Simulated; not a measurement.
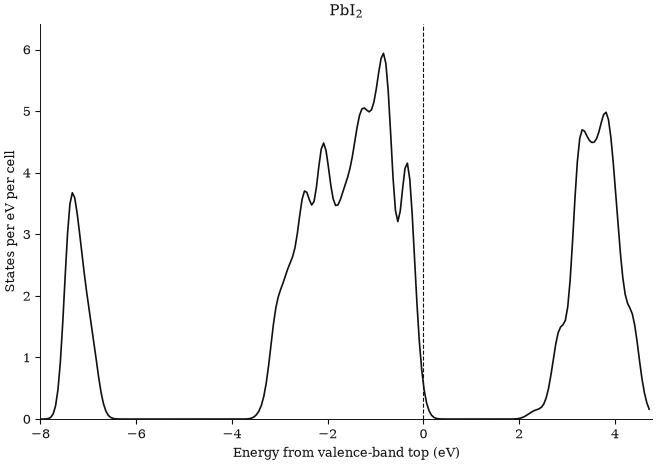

Density of states. Energies are counted from the top of the valence band. The curve is built from the levels of the k mesh with Gaussians 0.3 eV wide, which also blur the band edges.

Structure: PbI$_{2}$, space group P-3m1 (No. 164), 3 atoms in the cell, 1T (CdI2) bulk type.

Method: DFT, PBE, plane waves, PAW, no spin polarisation, 6×6×4 k mesh, 420 eV cutoff.

> Metal or insulator, going by the density of states?

There is a gap; over the k points computed it is 2.23 eV (direct among those points).

> Where is the tallest peak of the filled states in the window?

Within the window shown, the tallest peak of the filled states lies 0.8 eV under the valence-band top, at about 5.9 states per eV and cell.

> How wide is the upper valence band?

The upper group of valence states starts about 3.3 eV under the valence-band top, with a gap beneath it; it holds about 12 electrons a cell.

Spin-orbit coupling is left out, which matters for Pb and I.

Cost: the PBE single point behind this (3 atoms in its input) took 6.8 s on 2 threads of Arm Neoverse N1. Launch command: `dft run input.yaml --threads 2 --pin off --max-ram 2211MiB --backend cpu --events-out ev --progress --plain --runs-dir out`. The host was shared with other jobs. The program was a development build.
